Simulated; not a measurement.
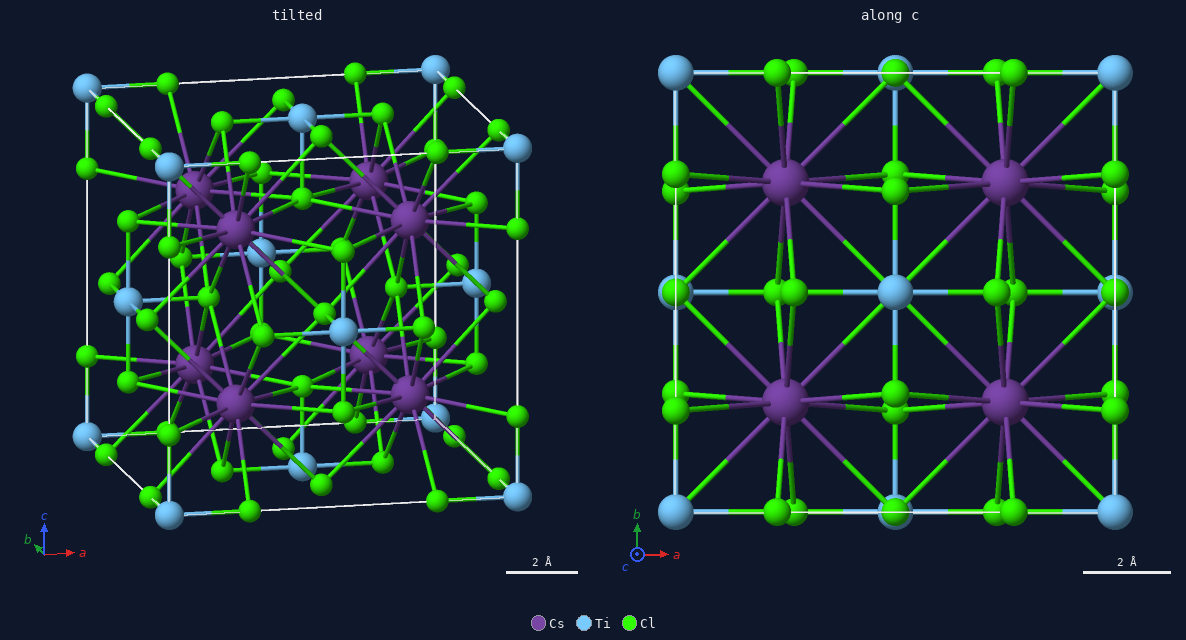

A ball-and-stick rendering, viewed slightly off an axis and along the c axis. Atoms at the boundary of the conventional unit cell (the box) are drawn once for each face, edge or corner they touch. Cell: a = 10.18 Å, b = 10.18 Å, c = 10.18 Å, α = 90.00°, β = 90.00°, γ = 90.00°.

The geometry is that of a generated cell, made by putting these elements into a known structure type (the compound may or may not exist in this form), without relaxation. A calculation with the program used it as input.

Q: What can be read from this drawing?

A: The stoichiometry is Cs₂TiCl₆. Space group: Fm-3m (No. 225). Lattice: face-centred cubic. Atoms per cell: 36 (8 Cs, 4 Ti, 24 Cl). The Cs atoms are each bonded to twelve Cl in a cuboctahedral arrangement at about 3.6 Å. The Ti atoms are each bonded to six Cl in an octahedral arrangement at about 2.3 Å. Cl is linked to four Cs and one Ti in a distorted square pyramidal arrangement (about 3.6 Å to Cs, 2.3 Å to Ti). With all bonds counted the structure is a three-dimensional framework. Leaving out the bonds to Cs, what remains is separate TiCl6 groups.

Computational set-up: DFT, PAW plane waves, r2SCAN, a basis cut at 500 eV, k-points about 0.21 Å⁻¹ apart, Gaussian smearing of 0.28 eV, no spin polarisation.

Q: What is the band gap, if any?

A: A semiconductor at this level, with a gap of 2.56 eV on the k-mesh.

Q: Give the Bader charge of each element.

A: Cs +0.88 e; Ti +2.12 e; Cl -0.65 e.

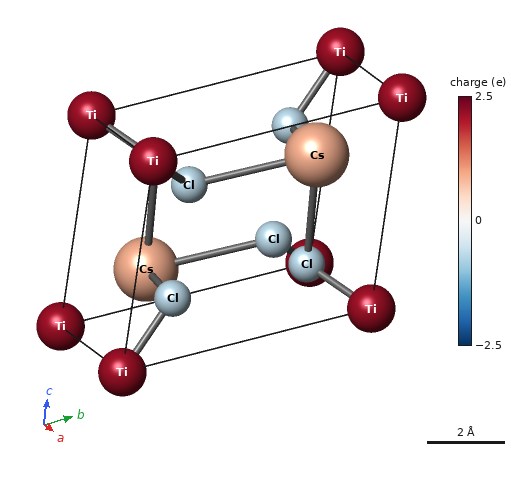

The atoms coloured by those charges. The run's cell of 9 atoms is drawn, so axes and origin can differ from the first picture.

Q: Does the calculation find this structure at rest?

A: No. The largest force is 0.07 eV/Å, on Cl. The pressure is 0.9 GPa, so the cell would expand.

Cost: the run behind this (9 atoms in its input) took 2 min of wall time on one thread (processor not recorded). The program was a development build.
